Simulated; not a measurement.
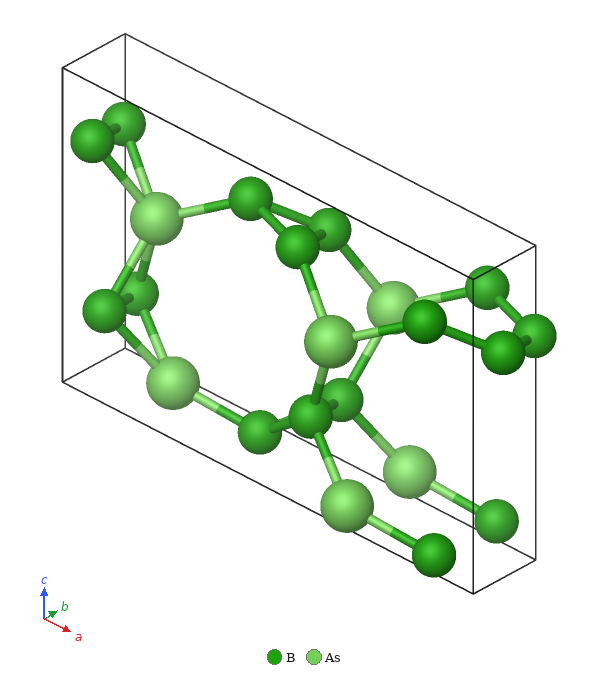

The image is a ball-and-stick drawing of a crystal, viewed slightly off an axis. The lines enclose the conventional unit cell; boundary atoms appear with their images. Cell: a = 9.39 Å, b = 3.54 Å, c = 6.33 Å, α = 90.00°, β = 112.85°, γ = 90.00°.

The model was built from a structure type filled with these elements by a generator (whether the compound takes this form wasn't checked). Earlier steps of the study may have refined or changed the cell and positions. A calculation with the program used it as input.

Summary of the structure:

Chemical formula B3As. Space group: Cm (No. 8). Lattice: base-centred monoclinic. The cell has 16 atoms, namely 12 B, 4 As. Each As atom has five B at about 2.0 to 2.1 Å around it. Counting atoms within bonding range gives coordination numbers of B 4 to 5 (mean 4.7). The bonds build a three-dimensional framework.

Computational set-up: DFT PBE, scalar-relativistic, plane waves, PAW, cutoff 420 eV, k-points about 0.18 Å⁻¹ apart, Gaussian smearing of 0.1 eV, no spin polarisation.

What is the band gap, if any?

No gap: in this calculation bands cross the Fermi level.

How charged are the atoms, by the Bader scheme?

B -0.02 to +0.14 e; As -0.16 to -0.07 e.

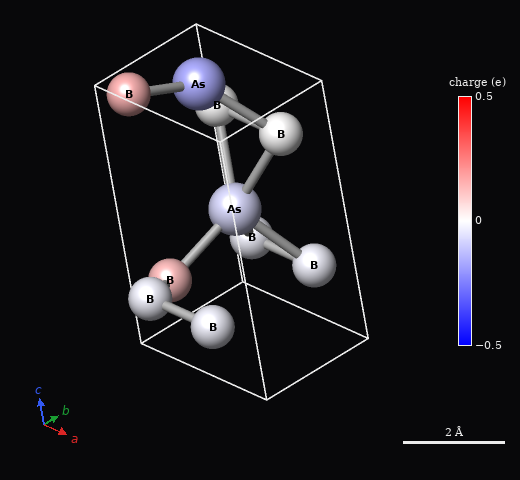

The atoms coloured by those charges. The run's cell of 8 atoms is drawn in a reduced setting, so axes and origin can differ from the first picture.

Has the structure come to rest?

Yes. The largest force is 0.01 eV/Å. The pressure is 0.0 GPa, close to zero.

Run time: the PBE single point behind this (8 atoms in its input) needed 5.9 min of wall time on one thread of Intel Xeon Platinum 8488C (Sapphire Rapids), with a peak memory of 1.4 GiB. Launch command: `dft run input.yaml --threads 1 --pin off --max-ram 2560MiB --backend cpu --events-out ev --progress --plain --runs-dir out`. The host was shared, and the program was a development build.
